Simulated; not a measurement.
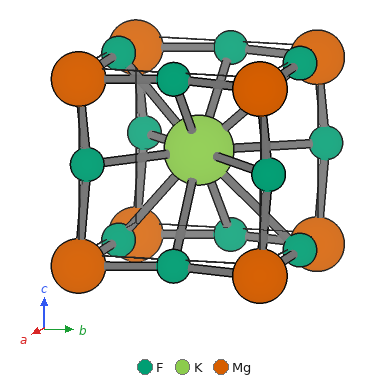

A ball-and-stick rendering, viewed slightly off an axis. The edges of the unit cell are marked. Cell: a = 3.99 Å, b = 3.99 Å, c = 3.98 Å, α = 90.01°, β = 90.11°, γ = 90.00°.

Note that this is a generated cell, made by putting these elements into a known structure type (the compound may or may not exist in this form), with the atoms shaken, and that it hasn't been relaxed. It went into a calculation with the program.

State composition, symmetry and coordination.

Answer. The solid is KMgF₃. Its symmetry is the lowest possible, P1. It is a distorted form of a primitive cubic structure, space group Pm-3m (No. 221) within 0.60 Å: cubic perovskite. With Z = 1, the cell contains 1 K, 1 Mg, 3 F. F is linked to four K and two Mg in a distorted octahedral arrangement (about 2.6 to 3.0 Å to K, 1.8 to 2.2 Å to Mg). Every K atom has twelve F at about 2.6 to 3.0 Å as neighbours. Each Mg atom is coordinated by six F in a distorted octahedral arrangement at about 1.8 to 2.2 Å. The bonds build a three-dimensional framework.

Level of theory and settings: DFT, PAW plane waves, BLYP, E_cut = 420 eV, Brillouin-zone sampling on a 5×5×5 mesh, Methfessel-Paxton smearing of 0.014 eV, no spin polarisation.

Classify it as metallic or gapped, with the value.

Answer. An insulator at this level, with a gap of 7.74 eV on the k-mesh.

State the Bader charges by element.

Answer. K +0.87 e; Mg +1.76 e; F -0.88 e.

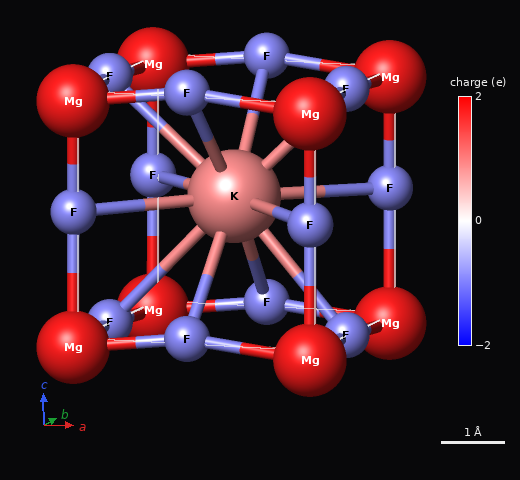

The atoms coloured by those charges. The run's cell of 5 atoms is drawn, so axes and origin can differ from the first picture.

Are forces and stress small enough to call this relaxed?

Answer. No. The largest force is 2.16 eV/Å, on Mg. The pressure is 7.8 GPa, so the cell would expand.

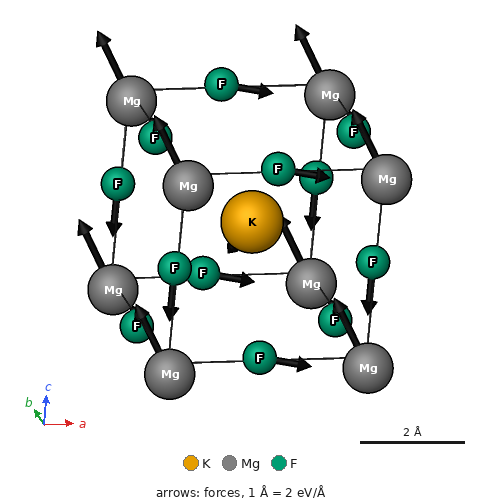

The forces as arrows. The run's cell of 5 atoms is drawn, so axes and origin can differ from the first picture.

Cost: the run behind this (5 atoms in its input) took 98 s on 2 threads (processor not recorded). Launch command: `dft run input.yaml --threads 2 --pin off --max-ram 2560MiB --backend cpu --events-out ev --progress --plain --runs-dir out`. The program was a development build.
